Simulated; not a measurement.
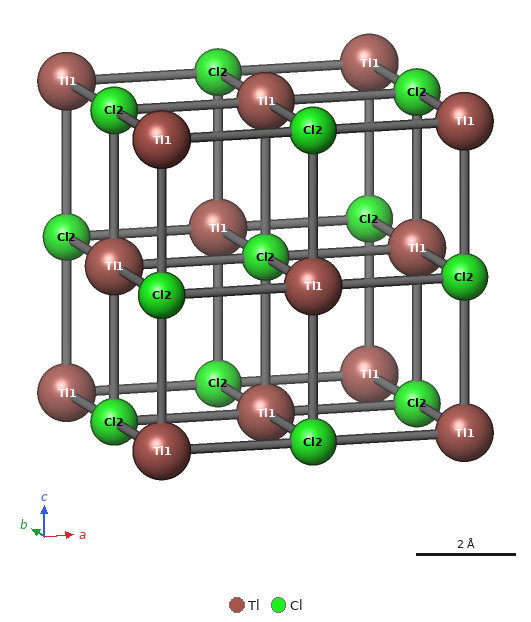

**Figure 1.** The structure as given in the input (ball-and-stick view of the cell 4 times as large as that of the calculation, set on its symmetry axes, seen slightly off an axis; atoms are numbered from 1 in the order of the input). An atom can appear more than once, as a periodic image. Near neighbours in the periodic cell (some may lie outside the picture): Tl has 6 Cl at 3.22 Å; Cl has 6 Tl at 3.22 Å.

# Wannier-function calculation of TlCl

- system: TlCl (Fm-3m, 2 atoms in the cell)
- method: DFT, PBE, plane waves, PAW, no spin polarisation

The structure was built on a prototype by a generator. The geometry comes from this level: r2SCAN. Figures and captions count atoms from 1; the log counts them from 0 in places.

**The input**
```yaml
crystal:
  lattice:
    - [0.0, 3.2163560132, 3.2163560132]
    - [3.2163560132, 0.0, 3.2163560132]
    - [3.2163560132, 3.2163560132, 0.0]
  atoms:
    - { symbol: Tl, position: [0.0, 0.0, 0.0] }
    - { symbol: Cl, position: [0.5, 0.5, 0.5] }
kpoints:
  mp_grid: { grid: [6, 6, 6] }
  band_path:
    path:
      - [[0.0, 0.0, 0.0], [0.5, -1.022275762786e-34, 0.5], [0.625, 0.25, 0.625]]
      - [[0.375, 0.375, 0.75], [0.0, 0.0, 0.0], [0.5, 0.5, 0.5], [0.5, 0.25, 0.75], [0.5, -1.022275762786e-34, 0.5]]
    npoints: 10
hamiltonian:
  xc: pbe
scf:
  occupations: { method: fixed }
  n_extra_bands: 6
output:
  forces: false
  stress: false
  eigenvalues: true
  wannier:
    kmesh: [4, 4, 4]
    projections: [{ species: Cl, l: p, shell: 3 }]
    minimise: true
    write_hr: true
    conv_tol: 1.0e-08
    max_iter: 1000
```

**File wannier.win**
```
! dft wannier90 interface
! projections by site (counted from 0) and shell: 1 3P
! states of the run's bands (counted from 1): 8-10
! their least projectability: 0.4628
num_bands = 3
num_wann  = 3
num_iter  = 2000
conv_tol = 1e-8
conv_window = 5
guiding_centres = true
write_hr = true

begin unit_cell_cart
Ang
                      0.0             3.2163560132             3.2163560132
             3.2163560132                      0.0             3.2163560132
             3.2163560132             3.2163560132                      0.0
end unit_cell_cart

begin atoms_frac
Tl                       0.0                      0.0                      0.0
Cl                       0.5                      0.5                      0.5
end atoms_frac

mp_grid = 4 4 4
```

Run as:
```bash
dft run input.yaml --threads 4 --pin off --max-ram 3686MiB --backend cpu --events-out ev --progress --plain --runs-dir out
```

**What the program printed**
```
scf.n_extra_bands = 6 over 10 filled bands (N_el = 20.0): the run solves 16 bands
Engine: dft, aarch64-unknown-linux-gnu
Pseudopotentials: kind: paw
Pseudopotential: Tl, paw, valence charge 13, recommended cutoff 420 eV (normal), Tl.paw
Pseudopotential: Cl, paw, valence charge 7, recommended cutoff 420 eV (normal), Cl.paw
Functional definition: PBE
  parameter kappa = 0.804
  parameter beta = 0.06672455060314922
  exchange = pbe_x(kappa = kappa, mu = beta*pi^2/3)
  correlation = pbe_c(beta = beta)
Crystal: 2 atoms, lattice volume = 66.546 Å³
Basis set: ecut = 420 eV, 1291 PW (Γ)
Bands: 16, of which v1, the nominal top of the filled ones, is band 10 counted from 1 (9 counted from 0)
Symmetry: 48 space group operations
Space group: Fm-3m (ITA 225), of the structure as read, at distance tolerance 4.1e-5 Å
k-points: 16 of 216
Non-local potential: Tl, projectors of the file, l = 0: 2, l = 1: 2, l = 2: 2, l = 3: 1
Non-local potential: Cl, projectors of the file, l = 0: 2, l = 1: 2, l = 2: 2
PAW form: soft (Blöchl's): semilocal exchange-correlation on the pseudo side does not see the compensation charge
PAW one-centre angular grid: Tl, 590 points (default); XC on 64 Gauss nodes
PAW one-centre angular grid: Cl, 110 points (default); XC on 64 Gauss nodes
Initial density: superposition of atomic densities (neutral atoms: chi_scale 0, normalization atom), corrected by the library's trained network
Initial wavefunctions: pseudopotential atomic-orbital guess
Functional: x = pbe(κ = 0.804, μ = 0.2195149727645171), c = pbe(β = 0.06672455060314922)
SCF iter   1: F=—  HF=-12525.695728 eV  |F-HF|=—  |Δ(HF+E_count)|=         —  Δρ=7.67e-4  dr2=3.75e-4  ethr=1.77e-3  ⟨swp⟩=4.0  Hψ=1109  notcnv=0  defer=45
preconditioner: auto → none  [insulator: Δε(μ)=2.404 eV  Ē_g=14.868 eV  n_scr=14 (ndim 8)  ℏωp=20.4 eV  f_vac=0.072  ε∞_Penn≈2.9]
SCF iter   2: F=—  HF=-12525.694877 eV  |F-HF|=—  |Δ(HF+E_count)|=   8.51e-4  Δρ=7.79e-4  dr2=7.97e-4  ethr=1.88e-6  ⟨swp⟩=2.9  Hψ=611  notcnv=0  defer=57
SCF iter   3: F=—  HF=-12525.694673 eV  |F-HF|=—  |Δ(HF+E_count)|=   2.04e-4  Δρ=2.96e-4  dr2=1.05e-4  ethr=1.88e-6  ⟨swp⟩=2.0  Hψ=392  notcnv=0  defer=49
SCF iter   4: F=—  HF=-12525.694671 eV  |F-HF|=—  |Δ(HF+E_count)|=   2.24e-6  Δρ=7.34e-5  dr2=3.86e-6  ethr=5.27e-7  ⟨swp⟩=2.1  Hψ=408  notcnv=0  defer=53
SCF iter   5: F=—  HF=-12525.694671 eV  |F-HF|=—  |Δ(HF+E_count)|=   2.89e-7  Δρ=5.59e-5  dr2=3.51e-6  ethr=1.93e-8  ⟨swp⟩=2.0  Hψ=366  notcnv=0  defer=29
SCF iter   6: F=—  HF=-12525.694670 eV  |F-HF|=—  |Δ(HF+E_count)|=   9.03e-7  Δρ=1.30e-5  dr2=1.86e-7  ethr=1.76e-8  ⟨swp⟩=2.0  Hψ=277  notcnv=0  defer=29
SCF iter   7: F=-12525.694670 eV  HF=-12525.694670 eV  |F-HF|=1.25e-9  |Δ(HF+E_count)|=   3.77e-8  Δρ=1.21e-6  dr2=1.68e-9  ethr=5.00e-10  ⟨swp⟩=8.6  Hψ=1118  notcnv=0
SCF 1 converged in 7 iterations: F = -12525.694670 eV  dr2 = 1.68e-9
  greatest PAW one-centre occupation: 0.968 electrons in one spin orbital (limit 2), on the Tl atom at site 0 (counted from 0), in its partial waves of l = 2
```

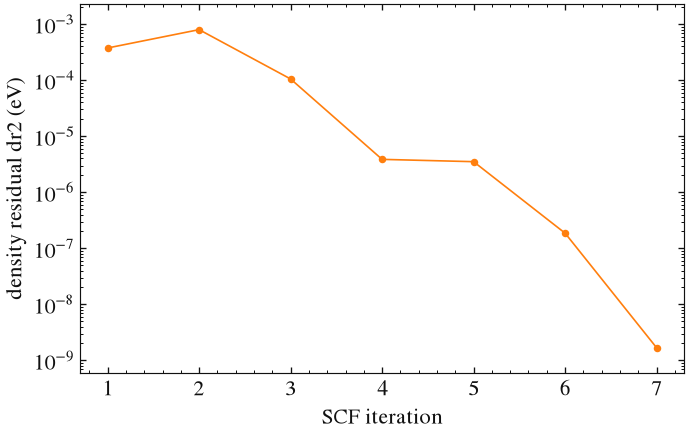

**Figure 2.** Convergence of the self-consistent field: density residual dr2 against the SCF iteration. The residual comes down, with one marked jump up, by a factor of about 2, at step 2.

```
NSCF: frozen V_eff on 62 k-points
NSCF: frozen V_eff on 11 k-points
the Wannier pass solved 11 of the 64 points of its mesh, and has the states at the others by symmetry: states obtained by the crystal's operations at points that were solved too leave a residual of 2.22e-13 eV (read by the count's bands and the next), within 6.67e-6 eV
SCF converged after 7 iterations
Free energy (F): -12525.694670 eV
Harris-Foulkes:  -12525.694670 eV  (|F-HF|=1.25e-9)
Internal energy: -12525.694670 eV  (E = F + TS)
E sigma→0 (E₀):  -12525.694670 eV
Fermi energy:    3.746624 eV
--- Per-component energies (eV) ---
  E_band       = -69.479279
  E_kinetic    = 492.176749
  E_local      = -1350.505553  (includes V_loc(G=0)·N_el)
  E_nonlocal   = 346.429247
  E_hartree    = 486.081361
  E_xc         = -338.385680
  E_vxc        = -264.295789  (∫ρ·V_xc dr)
  E_paw        = -10820.816389  (= ΣΔE_a)
  E_vpaw       = -265.446204  (= ΣTr[D̂ρ^β])
  E_aug_tail   = 0.000124  (compensation charges beyond the density's cutoff)
  E_ewald      = -1340.674527
  E_smearing   = -0.000000  (= −TS)
  E_closure    = 0.000000  (closes the sum)
  Σ components = -12525.694670   (vs F -12525.694670, Δ=0.00e0)
--- Band table (eV; the first three rows and the last of 16) ---
  k-point 0: bands = ["-10.1050", "-6.0380", "-6.0380", "-6.0380", "-6.0161", "-6.0161", "-0.2620", "1.8941", "1.8941", "1.8941", "10.6641", "10.6641", "10.6641", "12.6482", "12.6482", "12.6482"]
  k-point 1: bands = ["-10.0645", "-6.0380", "-6.0356", "-6.0356", "-6.0187", "-6.0187", "-0.5988", "1.9332", "1.9332", "2.3664", "8.9528", "9.8890", "9.8890", "12.4265", "13.1447", "13.1447"]
  k-point 2: bands = ["-9.9810", "-6.0521", "-6.0521", "-6.0394", "-6.0023", "-6.0023", "-1.0787", "2.0170", "2.0170", "3.2262", "7.0296", "8.8957", "8.8957", "12.6335", "14.2651", "14.2651"]
  k-point 15: bands = ["-9.9503", "-6.0441", "-6.0152", "-6.0034", "-5.9814", "-5.9205", "-0.2893", "0.8699", "1.2498", "2.4861", "8.5882", "8.7344", "9.0059", "12.2095", "14.9577", "15.9160"]
Wannier search: line search 1 of at most 1000: gauge-dependent spread (as the search counts it) 0.4097581 Å², largest recent change 2.3e-3 Å² and fall left 1.9e-12 Å² against conv_tol 1.0e-8 Å², 0 stops escaped
```

**File wannier.spreads.toml**
```
omega_i_ang2 = 9.0736025633435
omega_d_ang2 = 0.000000000000000000000427405741172186
omega_od_ang2 = 0.32209603559861466
omega_total_ang2 = 9.395698598942113
least_projectability = 0.4627782761422121
b_vectors_match_mmn = true
n_iter = 23
converged = true
rejected_fitted_steps = 0

[[wannier]]
r = [3.2163560131969557, 3.2163560132025366, 3.216356013198608]
spread = 3.131899342893309

[[wannier]]
r = [3.2163560132016693, 3.216356013200862, 3.2163560132009263]
spread = 3.131899627619511

[[wannier]]
r = [3.2163560131993862, 3.2163560131988818, 3.2163560132010307]
spread = 3.1318996284292027

[[curvature_check]]
after_line_search = 6
omega_tilde_before_ang2 = 0.4097580892097349
krylov_steps = 11
lowest_ritz_value_ang2 = -0.19795739306529936
residual_ang2 = 3.1243555137037465e-11
settled = true
first_negative_step = 3
curvature_along_ang2 = -0.19795739306529936
angle_rad = 1.1261801126789874
omega_tilde_after_ang2 = 0.32626862722025657
outcome = "escaped"

[[curvature_check]]
after_line_search = 23
omega_tilde_before_ang2 = 0.32209603559861466
krylov_steps = 20
lowest_ritz_value_ang2 = 0.04375038068997938
residual_ang2 = 2.698021543249738e-10
settled = true
outcome = "no-negative-curvature"
```

**Results in brief**

| quantity | value |
| --- | --- |
| outcome | converged |
| space group (tolerance 0.01 Å) | Fm-3m (225) |
| electrons treated | 20 |
| free energy | −12525.6947 eV |
| total spread of the Wannier functions | 9.396 Å² |
| Fermi energy | 3.747 eV |
| gap on the k-point mesh | 2.41 eV |
| hardware | 4 threads of Arm Neoverse V1, 24 GiB of memory available, shared host |
| wall time | 1.1 s (CPU time 3.5 s) |
| peak memory | 0.29 GiB |

**Notes**

Settings chosen away from the usual ones: mesh. Spin–orbit coupling is left out, which matters for Tl.
